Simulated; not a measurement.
HfB (space group P6_3/mmc, No. 194): the end point of a relaxation with the program, DFT PBE, scalar-relativistic, plane waves, PAW; the starting structure was generated, so it need not be a known form of this composition.

```cif
data_structure
_symmetry_space_group_name_H-M 'P6_3/mmc'
_symmetry_Int_Tables_number 194
_cell_length_a 3.5507
_cell_length_b 3.5507
_cell_length_c 5.1707
_cell_angle_alpha 90.000
_cell_angle_beta 90.000
_cell_angle_gamma 120.000
_cell_volume 56.46
loop_
_atom_site_label
_atom_site_type_symbol
_atom_site_symmetry_multiplicity
_atom_site_Wyckoff_symbol
_atom_site_fract_x
_atom_site_fract_y
_atom_site_fract_z
_atom_site_occupancy
Hf1 Hf 2 d 0.33333 0.66667 0.75000 1
B1 B 2 a 0.00000 0.00000 0.00000 1
```

Describe how the polyhedra about Hf are linked (bonds: B–Hf below 2.7 Å).

Hf: HfB6 trigonal prism, sharing edges with twelve neighbours and corners with six neighbours.

They form a three-dimensional framework of corner- and edge-sharing trigonal prisms.

Centre to centre across a shared edge: 3.30 to 3.55 Å; across a shared corner: 4.85 Å.

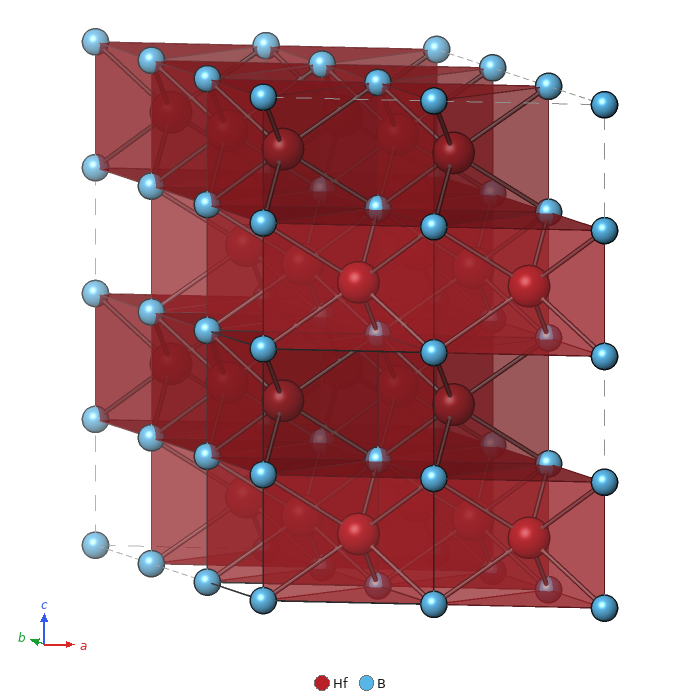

Polyhedra are drawn about Hf (bonds: B–Hf below 2.7 Å); other atoms are plain spheres.

Run time: the PBE cell relaxation behind this (4 atoms in its input) took 56 s of wall time on one thread of Arm Neoverse V1, with a peak memory of 0.41 GiB. Command: `dft run input.yaml --threads 1 --pin off --max-ram 2560MiB --backend cpu --events-out ev --progress --plain --runs-dir out`. The host was shared, so the time is rough. The program was a development build.
